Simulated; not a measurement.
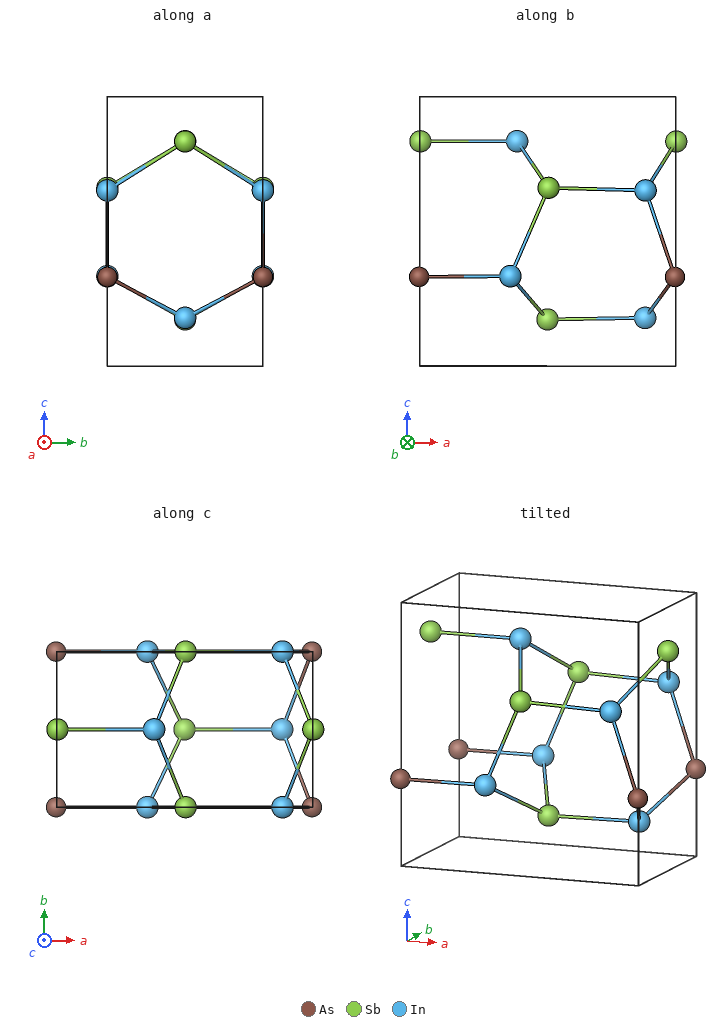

View along the a axis, along the b axis, along the c axis and slightly off an axis, drawn as a ball-and-stick model. Thin lines show the conventional unit cell, with boundary atoms drawn in all their periodic places.

Lattice parameters: a = 7.481 Å, b = 4.549 Å, c = 7.873 Å, α = 90.00°, β = 90.03°, γ = 90.00°.

Q: Give the structure in the form of a table of Wyckoff sites, with free fractional coordinates to two decimals.

A: Space group Pm (No. 6).
```json
{"atom": "As", "site": "1a", "x": "0.00", "y": "0.00", "z": "0.33"}
{"atom": "Sb", "site": "1b", "x": "0.00", "y": "0.50", "z": "0.83"}
{"atom": "Sb", "site": "1b", "x": "0.50", "y": "0.50", "z": "0.17"}
{"atom": "Sb", "site": "1a", "x": "0.50", "y": "0.00", "z": "0.66"}
{"atom": "In", "site": "1a", "x": "0.35", "y": "0.00", "z": "0.33"}
{"atom": "In", "site": "1b", "x": "0.38", "y": "0.50", "z": "0.83"}
{"atom": "In", "site": "1b", "x": "0.88", "y": "0.50", "z": "0.18"}
{"atom": "In", "site": "1a", "x": "0.88", "y": "0.00", "z": "0.65"}
```

The initial geometry was a structure type filled with these elements by a generator (whether the compound takes this form wasn't checked). This is the structure after a relaxation with DFT, r2SCAN, plane waves, PAW.

Timing: the r2SCAN relaxation behind this (8 atoms in its input) took 2.2 min of wall time on 4 threads of Intel Xeon Platinum 8488C (Sapphire Rapids), with a peak memory of 1.6 GiB. Launch command: `dft run input.yaml --threads 4 --pin off --max-ram 6451MiB --backend cpu --events-out ev --progress --plain --runs-dir out`. The host was shared, so the time is rough. The program was a development build.
